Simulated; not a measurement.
## Run report: RbGdS$_{2}$, single-point calculation (part 1 of 2)

System: RbGdS$_{2}$ (R-3m, 4 atoms in the cell).
Method: DFT LDA+U, scalar-relativistic, plane waves, PAW, Ueff = 6 eV on Gd f.

It belongs to a series of runs on one base structure; here: flat spin spiral, q = 1 H_2.

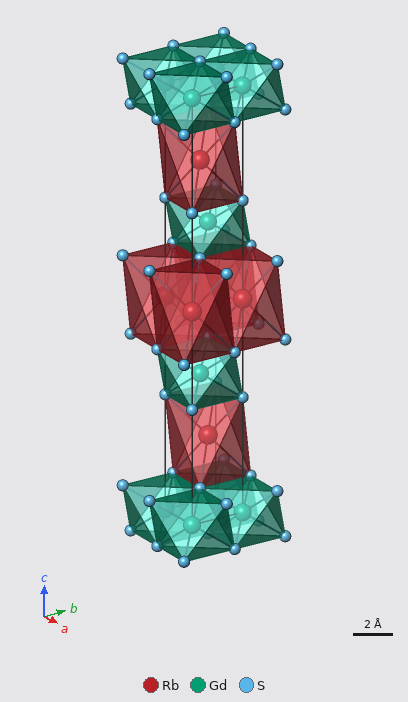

Figure 1. The structure (polyhedral view of the cell 3 times as large as that of the calculation, set on its symmetry axes, seen slightly off an axis; polyhedra are completed across the faces of the cell). An atom can appear more than once, as a periodic image.

### The input
```yaml
crystal:
  lattice:
    - [2.055743137, 1.1868838535, 7.627792337]
    - [-2.055743137, 1.1868838535, 7.627792337]
    - [0.0, -2.373767707, 7.627792337]
  atoms:
    - { symbol: Rb, position: [0.5, 0.5, 0.5] }
    - { symbol: Gd, position: [0.0, 0.0, 0.0], spin: 7.68, spin_axis: [1.0, 0.0, 0.0] }
    - { symbol: S, position: [0.2694319895, 0.2694319895, 0.2694319895] }
    - { symbol: S, position: [0.7305680105, 0.7305680105, 0.7305680105] }
basis:
  ecutwfc: 420
  ecutrho_ratio: 4
kpoints:
  mp_grid: { grid: [6, 6, 6] }
hamiltonian:
  xc: lda
  hubbard: { sites: [{ species: Gd, l: f, u_eff: 6.0 }] }
scf:
  occupations: { method: gaussian, width: 0.05 }
  lower_state_search: "off"
output:
  forces: true
  stress: false
  eigenvalues: true
  populations: true
  hubbard: { sites: [{ species: Gd, l: f }] }
magnetization:
  noncollinear: true
  spin_orbit: false
  spin_spiral: { q: [0.81719244, 0.18280756, 0.5] }
```

Machine: 4 threads of Intel Xeon @ 3.00GHz (Skylake/Cascade Lake), 16 GiB of memory available, shared host.

Run as:
```bash
dft run input.yaml --threads 4 --pin off --max-ram 9216MiB --backend cpu --events-out ev --progress --plain --runs-dir out
```

### The program's output
```
Warning: magnetization.spin_spiral: disabling space-group detection — beside a Hubbard shell, its report or a lock it is not worked out which of the operations that keep the spiral keep those too, and one that does not would average them into another order's, and files of the run's orbitals state none, so no spatial operation reduces the k-mesh or symmetrises the density; of a planar spiral with no Hubbard correction or report and no files of its own orbitals, on a mesh that holds points beside their negatives, k and −k, whose spinors are each other's conjugates with the components exchanged, are solved as one point, and the moment along z is held at nought; crystal.symmetry.detect: false solves the whole mesh
basis.fft_grid_basis auto: the FFT boxes are laid along the combinations [[1, 0, -1], [0, 1, -1], [0, 0, 1]] of the cell's own vectors, 4.111, 4.111 and 7.989 Å long. The dense box has 32×32×60 points. Along the cell's own vectors, as sized, it would have 60×60×60, 3.52 times as many. basis.fft_grid_basis: typed keeps the cell's own vectors: state it where this run's energies or levels are differenced outside the engine with another run's, or held beside a run that keeps those vectors.
Rb: projections on atomic orbitals take those of the free atom [Ar 3d10] 4s2 4p6 5s1, of charge +0.00 (hamiltonian.pseudopotentials.projection_atoms); the dataset's partial waves leave at most 2.5e-6 of an orbital's norm unspanned inside its sphere
Gd: projections on atomic orbitals take those of the free atom [Kr 4d10] 4f7 5s2 5p6 5d1 6s2, of charge +0.00 (hamiltonian.pseudopotentials.projection_atoms); the dataset's partial waves leave at most 2.5e-4 of an orbital's norm unspanned inside its sphere
S: projections on atomic orbitals take those of the free atom [Ne] 3s2 3p4, of charge +0.00 (hamiltonian.pseudopotentials.projection_atoms); the dataset's partial waves leave at most 1.6e-7 of an orbital's norm unspanned inside its sphere
band count auto-derived: 52, from the close of a first SCF at 48 (N_el = 39.0; filled up to band 39; 48 by the electrons, moments and atoms)
Engine: dft, x86_64-unknown-linux-gnu
Pseudopotentials: kind: paw
Pseudopotential: Rb, paw, valence charge 9, recommended cutoff 420 eV (normal), Rb.paw
Pseudopotential: Gd, paw, valence charge 18, recommended cutoff 420 eV (normal), Gd.paw
Pseudopotential: S, paw, valence charge 6, recommended cutoff 420 eV (normal), S.paw
Functional definition: SPW92
  exchange = slater_x
  correlation = pw_c
Crystal: 4 atoms, lattice volume = 111.668 Å³
Basis set: ecut = 420 eV, 2197 PW (Γ), FFT grids on a1−a3, a2−a3, a3
Bands: 48, of which v1, the nominal top of the filled ones, is band 39 counted from 1 (38 counted from 0)
Symmetry: 1 space group operations
k-points: 216
Spin spiral: q = (0.81719244, 0.18280756, 0.5) of the reciprocal vectors; moments are told in the frame that turns with it, a site's in that at the site
Non-local potential: Rb, projectors of the file, l = 0: 3, l = 1: 2, l = 2: 2
Non-local potential: Gd, projectors of the file, l = 0: 3, l = 1: 2, l = 2: 2, l = 3: 3
Non-local potential: S, projectors of the file, l = 0: 2, l = 1: 2, l = 2: 2
PAW form: soft (Blöchl's): semilocal exchange-correlation on the pseudo side does not see the compensation charge
PAW frozen core: Rb, regenerated for the run's functional, and the local potential with it (the file was generated under x = pbe(κ = 0.804, μ = 0.2195149727645171), c = pbe(β = 0.06672455060314922))
PAW frozen core: Gd, regenerated for the run's functional, and the local potential with it (the file was generated under x = pbe(κ = 0.804, μ = 0.2195149727645171), c = pbe(β = 0.06672455060314922))
PAW frozen core: S, regenerated for the run's functional, and the local potential with it (the file was generated under x = pbe(κ = 0.804, μ = 0.2195149727645171), c = pbe(β = 0.06672455060314922))
PAW one-centre angular grid: Rb, 110 points (default); XC on 64 Gauss nodes
PAW one-centre angular grid: Gd, 590 points (default); XC on 64 Gauss nodes
PAW one-centre angular grid: S, 110 points (default); XC on 64 Gauss nodes
Initial density: superposition of atomic densities (chi_scale 0.1, normalization cell, long waves kept (reshape's long-wave potential 0.09 eV rms))
Starting moments: Σ|m| = 7.68 μB on 1 of 4 sites
Initial wavefunctions: pseudopotential atomic-orbital guess
Functional: x = slater, c = lda
iter 1 solved again at ethr=1.63e-3 eV; its pass at ethr=3.10e-3 eV (dr2=6.35e-1 eV) is discarded
SCF iter   1: F=—  HF=-14041.351053 eV  |F-HF|=—  |Δ(HF+E_count)|=         —  Δρ=2.66e-1  dr2=6.37e-1  dr2_m=1.88e1  ethr=1.63e-3  |M|=6.88e0 ∫|m|=7.40e0 μB  |m|>n=0.0e0 m-floor=5.2e-4 τ_xc=1.8e-16  β_m=1.00  ⟨swp⟩=1.0  Hψ=77392  notcnv=0
preconditioner: auto → Resta (q_TF=auto, 2.290 Å⁻¹)  ε∞=4.8  [insulator: Δε(μ)=2.044 eV  Ē_g=10.173 eV  σ=0.050 eV  W_gap=1.00  n_scr=28 (ndim 8)  ℏωp=19.9 eV  f_vac=0.000  D(μ)=0.00/eV (n_scr^D=0)  ε∞_Penn≈4.8]
spin=Noncollinear: Resta preconditioning applied to the charge; magnetization (m_x, m_y, m_z) channels mix plain (no charge-response kernel on spin).
SCF iter   2: F=—  HF=-14038.690900 eV  |F-HF|=—  |Δ(HF+E_count)|=    2.66e0  Δρ=4.01e-2  dr2=3.38e-1  dr2_m=4.72e-1  ethr=1.63e-3  |M|=6.80e0 ∫|m|=7.28e0 μB  |m|>n=1.6e-5 m-floor=0.0e0 τ_xc=9.2e-17  β_m=0.30  ⟨swp⟩=5.0  Hψ=28176  notcnv=0  defer=53
SCF iter   3: F=—  HF=-14041.734338 eV  |F-HF|=—  |Δ(HF+E_count)|=    3.04e0  Δρ=2.90e-2  dr2=2.36e-2  dr2_m=2.76e-1  ethr=8.67e-4  |M|=6.78e0 ∫|m|=7.23e0 μB  |m|>n=0.0e0 m-floor=0.0e0 τ_xc=5.1e-17  β_m=0.30  ⟨swp⟩=4.0  Hψ=23890  notcnv=0  defer=346
SCF iter   4: F=—  HF=-14042.914847 eV  |F-HF|=—  |Δ(HF+E_count)|=    1.18e0  Δρ=2.03e-2  dr2=7.25e-3  dr2_m=1.27e-1  ethr=6.06e-5  |M|=6.77e0 ∫|m|=7.21e0 μB  |m|>n=0.0e0 m-floor=0.0e0 τ_xc=3.1e-17  β_m=0.30  ⟨swp⟩=7.6  Hψ=36161  notcnv=0  defer=711
SCF iter   5: F=—  HF=-14043.492072 eV  |F-HF|=—  |Δ(HF+E_count)|=   5.77e-1  Δρ=1.45e-2  dr2=1.79e-3  dr2_m=6.39e-2  ethr=1.86e-5  |M|=6.77e0 ∫|m|=7.19e0 μB  |m|>n=0.0e0 m-floor=0.0e0 τ_xc=2.0e-17  β_m=0.30  ⟨swp⟩=5.2  Hψ=25603  notcnv=0  defer=762
SCF iter   6: F=—  HF=-14043.772934 eV  |F-HF|=—  |Δ(HF+E_count)|=   2.81e-1  Δρ=1.03e-2  dr2=2.33e-4  dr2_m=3.15e-2  ethr=4.60e-6  |M|=6.76e0 ∫|m|=7.18e0 μB  |m|>n=0.0e0 m-floor=0.0e0 τ_xc=1.4e-17  β_m=0.30  ⟨swp⟩=4.9  Hψ=23834  notcnv=0  defer=824
SCF iter   7: F=—  HF=-14043.912391 eV  |F-HF|=—  |Δ(HF+E_count)|=   1.39e-1  Δρ=7.30e-3  dr2=4.55e-5  dr2_m=1.57e-2  ethr=5.98e-7  |M|=6.76e0 ∫|m|=7.17e0 μB  |m|>n=0.0e0 m-floor=0.0e0 τ_xc=1.0e-17  β_m=0.30  ⟨swp⟩=4.4  Hψ=26780  notcnv=0  defer=886
Mixer restart at iter 7: flushing history
spin-set hold released at iteration 7 (site moments contracting): the magnetisation degrees of freedom join the quasi-Newton model from the next iteration; the mixer history was flushed
SCF iter   8: F=—  HF=-14043.981753 eV  |F-HF|=—  |Δ(HF+E_count)|=   6.94e-2  Δρ=5.20e-3  dr2=4.36e-5  dr2_m=7.83e-3  ethr=1.17e-7  |M|=6.76e0 ∫|m|=7.16e0 μB  |m|>n=0.0e0 m-floor=0.0e0 τ_xc=8.6e-18  β_m=0.65  ⟨swp⟩=3.9  Hψ=29154  notcnv=0  defer=908
SCF iter   9: F=—  HF=-14044.050861 eV  |F-HF|=—  |Δ(HF+E_count)|=   6.91e-2  Δρ=4.76e-4  dr2=1.32e-4  dr2_m=6.29e-5  ethr=1.12e-7  |M|=6.75e0 ∫|m|=7.14e0 μB  |m|>n=0.0e0 m-floor=0.0e0 τ_xc=4.5e-18  β_m=0.64  ⟨swp⟩=6.8  Hψ=38538  notcnv=0  defer=912
SCF iter  10: F=—  HF=-14044.050815 eV  |F-HF|=—  |Δ(HF+E_count)|=   4.59e-5  Δρ=1.26e-4  dr2=4.00e-6  dr2_m=6.51e-6  ethr=1.12e-7  |M|=6.75e0 ∫|m|=7.14e0 μB  |m|>n=0.0e0 m-floor=0.0e0 τ_xc=4.3e-18  β_m=0.63  ⟨swp⟩=3.6  Hψ=25183  notcnv=0  defer=1005
SCF iter  11: F=—  HF=-14044.050812 eV  |F-HF|=—  |Δ(HF+E_count)|=   2.61e-6  Δρ=6.76e-5  dr2=9.88e-7  dr2_m=1.58e-6  ethr=1.02e-8  |M|=6.75e0 ∫|m|=7.14e0 μB  |m|>n=0.0e0 m-floor=0.0e0 τ_xc=4.4e-18  β_m=0.76  ⟨swp⟩=3.0  Hψ=24020  notcnv=0  defer=1004
SCF iter  12: F=—  HF=-14044.050813 eV  |F-HF|=—  |Δ(HF+E_count)|=   9.24e-7  Δρ=1.77e-5  dr2=8.38e-8  dr2_m=1.14e-7  ethr=2.56e-10  |M|=6.75e0 ∫|m|=7.14e0 μB  |m|>n=0.0e0 m-floor=0.0e0 τ_xc=4.4e-18  β_m=0.88  ⟨swp⟩=19.9  Hψ=95774  notcnv=0
SCF iter  13: F=-14044.050813 eV  HF=-14044.050813 eV  |F-HF|=1.90e-9  |Δ(HF+E_count)|=   8.95e-8  Δρ=2.79e-6  dr2=5.66e-9  dr2_m=2.93e-9  ethr=2.15e-10  |M|=6.75e0 ∫|m|=7.14e0 μB  |m|>n=0.0e0 m-floor=0.0e0 τ_xc=4.5e-18  ⟨swp⟩=8.2  Hψ=54239  notcnv=0
SCF 1, on 48 bands, converged in 13 iterations: F = -14044.050813 eV; the run's SCF on all bands comes behind
  greatest PAW one-centre occupation: 0.988 electrons in one spin orbital (limit 2), on the Gd atom at site 1 (counted from 0), in its partial waves of l = 0
The result of the SCF on 48 bands, without a stress, told ahead of the SCF on all bands, whose result is the run's:
SCF converged after 13 iterations
Magnetization: |M| = 6.7501 μB,  M = (+6.7501, -0.0000, -0.0000) μB
Absolute magnetization: 7.1405 μB (∫|m|, with the PAW one-centre terms)
  site 0: m = (-0.0000, +0.0000, +0.0000) μB, |m| = 0.0000 μB  (R = 1.38 Å)
  site 1: m = (+6.9810, -0.0000, -0.0000) μB, |m| = 6.9810 μB  (R = 1.15 Å)
  site 2: m = (-0.0017, -0.0011, +0.0000) μB, |m| = 0.0020 μB  (R = 1.15 Å)
  site 3: m = (-0.0017, +0.0011, +0.0000) μB, |m| = 0.0020 μB  (R = 1.15 Å)
Free energy (F): -14044.050813 eV
Harris-Foulkes:  -14044.050813 eV  (|F-HF|=1.90e-9)
Internal energy: -14044.050813 eV  (E = F + TS)
E sigma→0 (E₀):  -14044.050813 eV
Fermi energy:    7.203486 eV
--- Per-component energies (eV) ---
  E_band       = -185.763219
  E_kinetic    = 812.403116
  E_local      = -3689.966327  (includes V_loc(G=0)·N_el)
  E_nonlocal   = 528.722784
  E_hartree    = 1454.621914
  E_xc         = -555.226722
  E_vxc        = -567.298395  (∫ρ·V_xc dr)
  E_hubbard    = 0.121801  (on-site DFT+U / exact-exchange correction)
  E_vhub       = -20.862699  (the Hubbard potential's part of the band-sum identity)
  E_paw        = -9905.748859  (= ΣΔE_a)
  E_vpaw       = -158.007144  (= ΣTr[D̂ρ^β])
  E_aug_tail   = 0.000002  (compensation charges beyond the density's cutoff)
  E_ewald      = -2690.835210
  E_core_change = 1.856687  (= ΣΔE_core)
  E_smearing   = -0.000000  (= −TS)
  E_closure    = 0.000000  (closes the sum)
  Σ components = -14044.050813   (vs F -14044.050813, Δ=0.00e0)
--- Forces (eV/Å), atoms counted from 1 ---
  atom   1  Rb     0.00000001     0.00000001     0.00000001
  atom   2  Gd    -0.00000000     0.00000001    -0.00000000
  atom   3  S     -0.00000009     0.00021062     0.00909370
  atom   4  S      0.00000009    -0.00021063    -0.00909370
  max |Σ_I F_I| component: 9.34e-9 eV/Å
--- Band table (eV; the first three rows and the last of 216) ---
  k-point 0: bands = ["-37.9002", "-34.9632", "-19.6044", "-19.6044", "-15.3335", "-15.3191", "-15.2362", "-13.1915", "-13.1861", "-13.0631", "-4.8458", "-4.8129", "-4.6234", "-4.5806", "-3.7018", "-3.6927", "-3.6690", "-3.6683", "-3.4260", "-3.4133", "-0.6418", "-0.6406", "-0.6386", "-0.6286", "-0.6284", "-0.6094", "-0.6013", "3.8369", "3.9546", "4.0003", "4.0592", "4.4666", "4.6165", "4.8694", "4.9265", "5.3173", "5.4316", "5.7757", "5.8449", "9.1506", "9.2967", "9.6625", "9.8847", "10.1783", "10.2680", "10.3503", "10.4006", "10.4230"]
```
